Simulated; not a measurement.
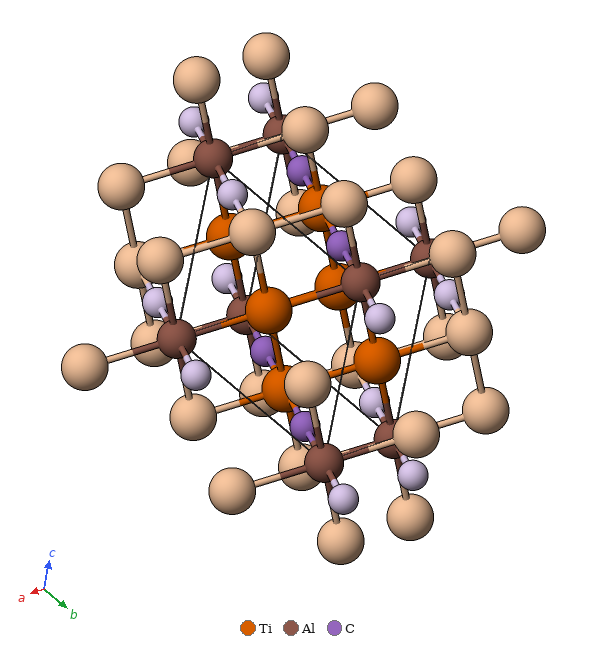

This ball-and-stick model is shown slightly off an axis. Lines trace the edges of the simulation cell. The bonded neighbours beyond the faces are included, in fainter colours.

The program read this input:
```yaml
crystal:
  lattice:
    - [-2.588508406, 2.588508406, 3.8427993189]
    - [2.588508406, -2.588508406, 3.8427993189]
    - [2.588508406, 2.588508406, -3.8427993189]
  atoms:
    - { symbol: Ti, position: [0.5, 0.0, 0.5] }
    - { symbol: Ti, position: [0.0, 0.5, 0.5] }
    - { symbol: Ti, position: [0.5, 0.5, 0.0] }
    - { symbol: Al, position: [0.0, 0.0, 0.0] }
    - { symbol: C, position: [0.2462031493, 0.2462031493, 0.0] }
    - { symbol: C, position: [0.7537968507, 0.7537968507, 0.0] }
basis:
  ecutwfc: 420
kpoints:
  mp_grid: { grid: [10, 10, 10] }
  band_path:
    path:
      - [[0.0, 0.0, 0.0], [0.0, 0.0, 0.5], [0.25, 0.25, 0.25], [0.0, 0.5, 0.0], [0.0, 0.0, 0.0], [0.5, 0.5, -0.5], [0.36343413, 0.63656587, -0.36343413]]
      - [[-0.36343413, 0.36343413, 0.36343413], [0.0, 0.0, 0.0]]
      - [[0.0, 0.0, 0.5], [-0.22686827, 0.22686827, 0.5]]
      - [[0.5, 0.5, -0.22686827], [0.5, 0.5, -0.5]]
    npoints: 14
hamiltonian:
  xc: pbe
scf:
  occupations: { method: gaussian, width: 0.1 }
  n_extra_bands: 15
output:
  forces: true
  stress: true
  eigenvalues: true
  populations: true
  dos: { projected: true, de: 0.02, nscf_kmesh: { grid: [12, 12, 12] } }
  bader: true
  write_density: true
  write_potential: true
  elf: true
  volumetric_format: npy
```
Run as:
```sh
dft run input.yaml --threads 1 --pin off --max-ram 2560MiB --backend cpu --events-out ev --progress --plain --runs-dir out
```

Computed with DFT PBE, scalar-relativistic, plane waves, PAW. Settings: E_cut = 420 eV, k-point mesh 10×10×10, Gaussian smearing of 0.1 eV, no spin polarisation.

> What net charge does each kind of atom have (Bader)?

Ti +0.64 to +0.80 e; Al +1.14 e; C -1.61 e.

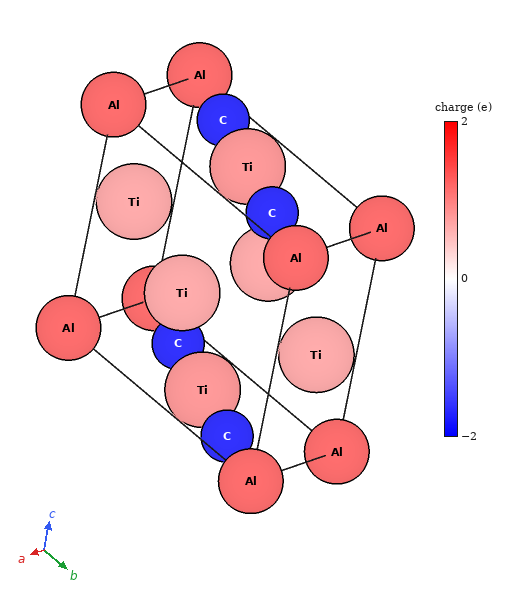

The atoms coloured by those charges.

Starting structure: a random cell made by a generator, so it need not be a real form of the compound. Earlier steps of the study may have refined or changed the cell and positions. An electronic-structure calculation with the program was run on it.

Cost: the PBE single point behind this (6 atoms in its input) needed 2 min of wall time on one thread of Arm Neoverse V2, with a peak memory of 0.66 GiB. The host was shared, and the program was a development build.
